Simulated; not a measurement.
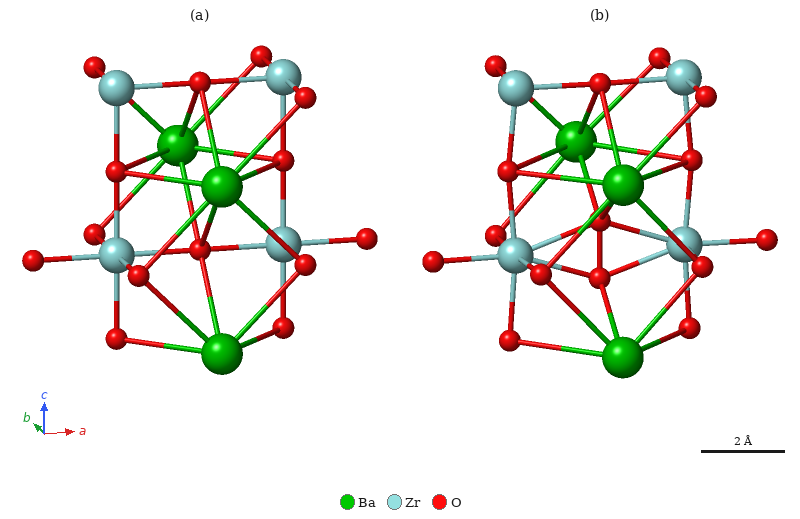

Left: perfect BaZrO₃. Right: the same region with one point defect, after relaxing the atoms in a supercell of 40 sites. A ball-and-stick model of the atoms within 4.6 Å of one point, in a slice 5.0 Å thick across the line of sight, seen slightly off an axis.

Computed with an electronic-structure code, DFT, PBEsol, PAW, plane waves. Set-up: plane-wave cutoff 420 eV; k-point mesh 1 × 1 × 1; mesh shifted by (0.25, 0.25, 0.25); no spin polarisation. Fermi-Dirac smearing of 0.01 eV. The axes drawn are those of the host's conventional cell.

Which defect is it?

Answer. An extra oxygen atom is put between the host's atoms (an interstitial).

The charge state of the cell is 0.

What does the relaxation do around it?

Answer. The O atom starts at a place that has, in the undisturbed host, about 4 O at 2.08 to 2.10 Å, 2 Ba at 2.09 Å around it and ends with 1 O at 1.45 Å. Of the host's atoms, an oxygen atom moves furthest from its site, by 0.71 Å. The O atom itself moves about 1.36 Å from where it was put, the exact value depending on how a shift of the host is counted.

Limits of the set-up: the periodic images lie only 8.4 Å apart, so the values are limited by the cell's size.

Cost: the PBEsol relaxation behind this (41 atoms in its input) took 3.1 min (wall time) on 8 threads of Arm Neoverse N1. Launch command: `dft run in.yaml --threads 8 --pin off --max-ram 13300MiB --runs-dir r --events-out ev --progress --plain`. The machine was shared with other jobs. The program was a development build.
